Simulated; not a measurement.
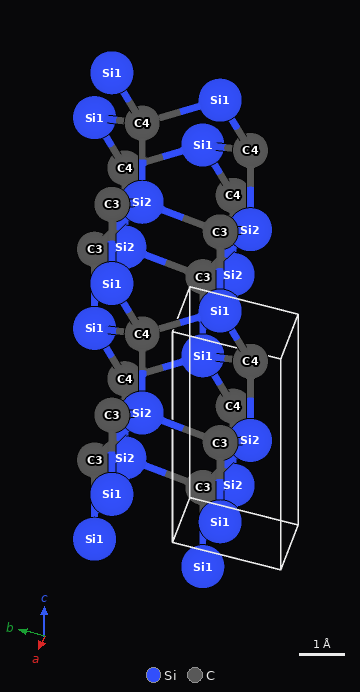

The starting point is crystalline SiC (built on the wurtzite type) at its r2SCAN-relaxed geometry. A ball-and-stick model of the cell of the calculation, repeated 2 × 2 × 2 with one cell outlined, seen from a free direction.

All numbers below come from DFT, PBE, plane waves, PAW. (plane-wave cutoff 420 eV; k-point mesh 12 × 12 × 6; occupations fermi dirac; smearing width 0.02 eV; no spin polarisation)

The variant: All lengths are scaled by +5.0 % (volume +15.8 %). The atoms were relaxed with r2SCAN under that strain, and this is a single point on that geometry.

**Predict the response.**

It costs 107 meV per atom. Pressure: 3.5 GPa before, −21.4 GPa after. The principal stresses (compression positive) are −21.2 GPa along c and −21.6 GPa across it. The forces stay under 0.01 eV/Å. Among the bonded contacts that change: C–Si 1.897 → 1.994 Å, C–Si 1.883 → 1.977 Å. The space group stays P6_3mc (No. 186).

The changed structure in the same view:

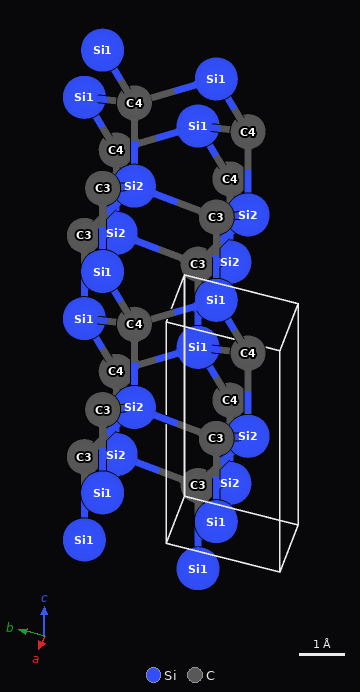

Timing: of two timed runs behind this (PBE single point; inputs of 4 atoms), the shorter took 4.6 s of wall time and the longer 5 s, on 2 threads (processor not recorded). Launch command: `dft run input.yaml --threads 2 --pin off --max-ram 2211MiB --backend cpu --events-out ev --progress --plain --runs-dir out`. The program was a development build.
